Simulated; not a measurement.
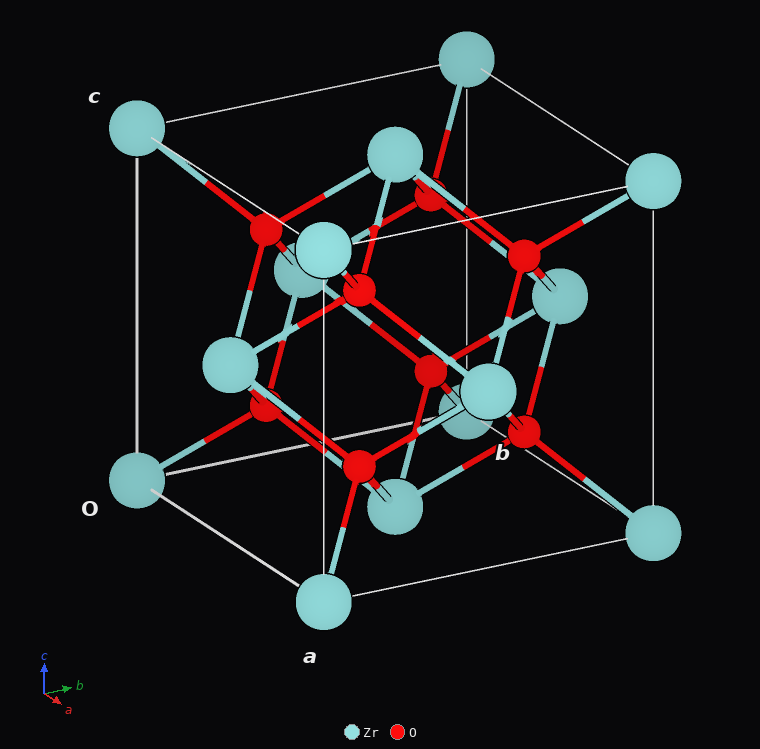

For ZrO2, the input geometry of an electronic-structure calculation (not necessarily at equilibrium); the starting structure was generated, so it need not be a known form of this composition: one unit cell is drawn above. All values are computed from the atomic coordinates in the standard setting (tolerance 0.002 Å).

```
Zr O
1.0
     5.08943    0.00000    0.00000
     0.00000    5.08943    0.00000
     0.00000    0.00000    5.08943
Zr O
4 8
Cartesian
  0.0000 0.0000 0.0000
  0.0000 2.5447 2.5447
  2.5447 0.0000 2.5447
  2.5447 2.5447 0.0000
  1.2724 3.8171 3.8171
  1.2724 1.2724 3.8171
  1.2724 1.2724 1.2724
  1.2724 3.8171 1.2724
  3.8171 3.8171 1.2724
  3.8171 1.2724 1.2724
  3.8171 1.2724 3.8171
  3.8171 3.8171 3.8171
```

What is its point group?

Answer. m-3m (Oh), order 48, cubic system: three fourfold axes, four threefold axes, six twofold axes, nine mirror planes, an inversion centre.

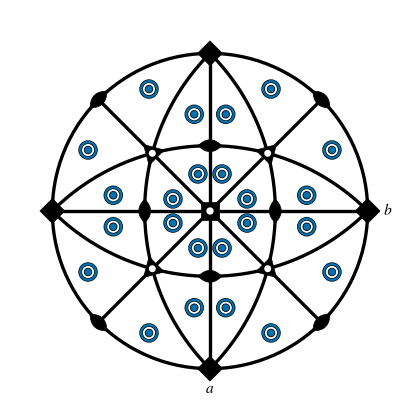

Stereographic projection: filled dots lie in the upper hemisphere, open rings in the lower; heavy lines are mirror planes (a heavy rim: a mirror in the plane of the page); lens, triangle, square and hexagon are 2-, 3-, 4- and 6-fold axes, a lens in an open square is −4, a triangle in an open hexagon −6; thin dashed diameters join the ends of axes that lie in the page; a small open circle marks inversion. The poles are one general form. The c axis points at the viewer.

What does this class allow?

Answer. Class m-3m is centrosymmetric, so neither piezoelectric nor pyroelectric; it is not chiral. Its Laue class is m-3m.

The PBE single point behind this (3 atoms in its input) took 3 s on 2 threads (processor not recorded). Command: `dft run input.yaml --threads 2 --pin off --max-ram 2211MiB --backend cpu --events-out ev --progress --plain --runs-dir out`. The program was a development build.
